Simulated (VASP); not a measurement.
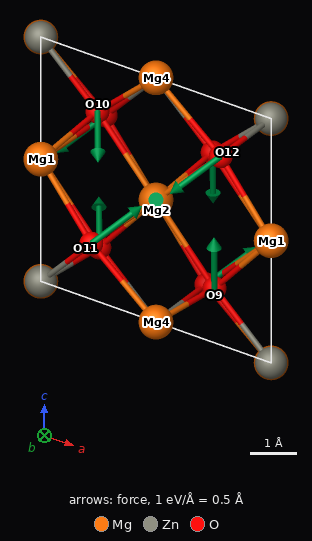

Starting geometry of crystalline Mg2ZnO3 (a generated structure, set up in C2/m) with the computed forces as green arrows. Style: ball-and-stick. Shown: the conventional cell (2 times the calculation's cell), along the b axis. Lengths and directions refer to the drawn axes.

The run lets cell and atoms move.

The calculation used Kohn-Sham DFT of a periodic cell, PBE, VASP PAW PBE potentials, recommended (VASP 6.6.1).

Input
```
SYSTEM = Mg2ZnO3
ALGO     = Fast           ! electronic algorithm
EDIFF    = 1E-4           ! SCF threshold, eV
EDIFFG   = -0.08          ! ionic threshold
ENCUT    = 520            ! plane-wave cutoff, eV
GGA      = PE             ! functional
IBRION   = 2              ! ionic algorithm
ISIF     = 3              ! what is computed and relaxed
ISMEAR   = 0              ! smearing method
LASPH    = .True.         ! aspherical terms in the spheres
LCHARG   = .False.        ! write CHGCAR
LREAL    = Auto         
LWAVE    = .False.        ! write WAVECAR
NELM     = 60             ! most SCF steps
NSW      = 24             ! ionic steps
PREC     = Normal         ! precision mode
SIGMA    = 0.15           ! smearing width, eV
```

Launched with:
```bash
cat potpaw_PBE.64/Mg/POTCAR potpaw_PBE.64/Zn/POTCAR potpaw_PBE.64/O/POTCAR > POTCAR
mpirun -np 1 vasp_std > vasp.out
```

**What follows when this structure is relaxed?**

It isn't relaxed: the largest force vector, on O atoms, is 2.82 eV/Å. The atoms end up moving mostly along the starting forces (cosine between the two patterns 0.99). After 13 geometry steps the energy has fallen by 195 meV per atom. Largest force component: 2.3 eV/Å at the start, 0.038 eV/Å at the end. Pressure: −7.70 GPa at the start and 0.71 GPa at the end. The largest moves relative to the cell, 0.22 Å, are those of O atoms. Largest moves by element: O 0.22 Å, Mg 0.07 Å, Zn 0.01 Å. The drawn cell changes as follows: a 5.414 → 5.233 Å (−3.3 %), b 9.383 → 9.065 Å (−3.4 %), c 5.414 → 5.223 Å (−3.5 %); the volume changes by −9.9 %. Near-neighbour distances that change, for instance: Mg–O 2.353 → 2.109 Å, Mg–O 2.295 → 2.117 Å, Mg–O 2.248 → 2.133 Å, Mg–O 2.227 → 2.128 Å. Bond angles that change, for instance: O–Mg–O 97.9° → 87.9°, Mg–O–Mg 82.1° → 92.1°, O–Mg–O 82.4° → 91.9°. The space group stays C2/m (No. 12). It ran on 1 thread of AMD EPYC 9R14 (Zen 4), with other jobs on the host.

Run time: the PBE cell relaxation behind this (12 atoms in its input) took 3 min (wall time) on one MPI rank of AMD EPYC 9R14 (Zen 4). The machine was shared with other jobs.
